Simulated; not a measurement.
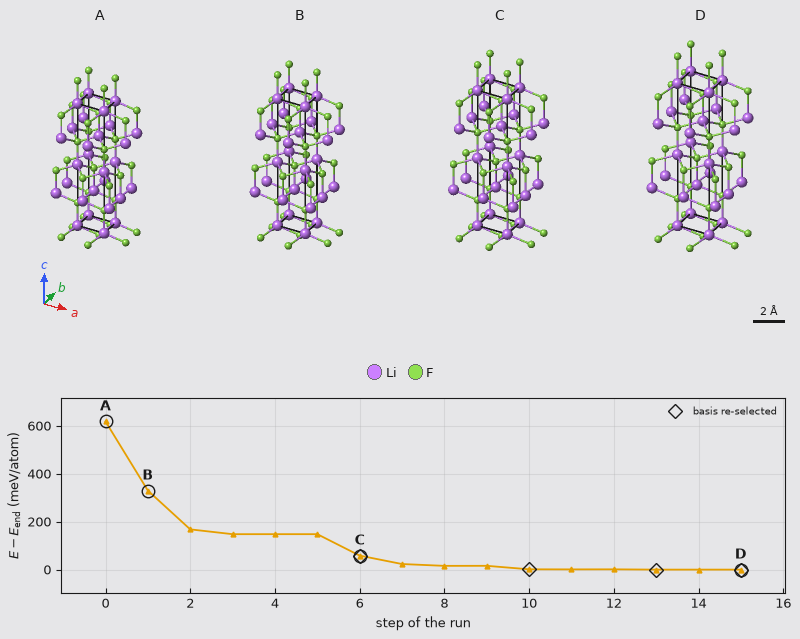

Frames of a relaxation of a crystal of LiF (built on the 4H polytype type), marked on the history of the run. A ball-and-stick model of the cell of the calculation, seen slightly off an axis.

Method: DFT, PBEsol, plane waves, PAW. Settings: plane-wave cutoff 420 eV; k-point mesh 9 × 9 × 4; occupations fermi dirac; smearing width 0.03 eV; no spin polarisation; cell and atoms relaxed; force threshold 0.01 eV/Å; at most 120 steps.

### What happens along the run?

After 11 accepted moves (15 points after the start) the energy has fallen by 618 meV per atom. The largest force component goes from 0.088 to 0.0004 eV/Å. The pressure goes from 77.58 to 0.01 GPa. At 4 points the geometry stayed and the basis and grid were re-selected for the new cell (energy shift of 89.4 meV per atom at most each time). The largest moves relative to the cell, 0.018 Å, are those of Li atoms. By element the largest moves are Li 0.018 Å, F 0.015 Å. Cell: a = b 2.580 → 3.066 Å (+18.8 %), c 8.427 → 9.836 Å (+16.7 %). Volume +64.8 %. Among the contacts that change: F–Li 1.580 → 1.877 Å. The space group stays P6_3mc (No. 186). The run took 26 s on 4 threads of Arm Neoverse V1, with other jobs on the host, peak memory 0.38 GiB. Energy changes below include the shifts from bases selected anew. From step 0 to 1: volume +13.1 %, energy −288 meV per atom. From step 1 to 6: volume +22.5 %, energy −271 meV per atom. From step 6 to 15: volume +19.0 %, energy −58.5 meV per atom.
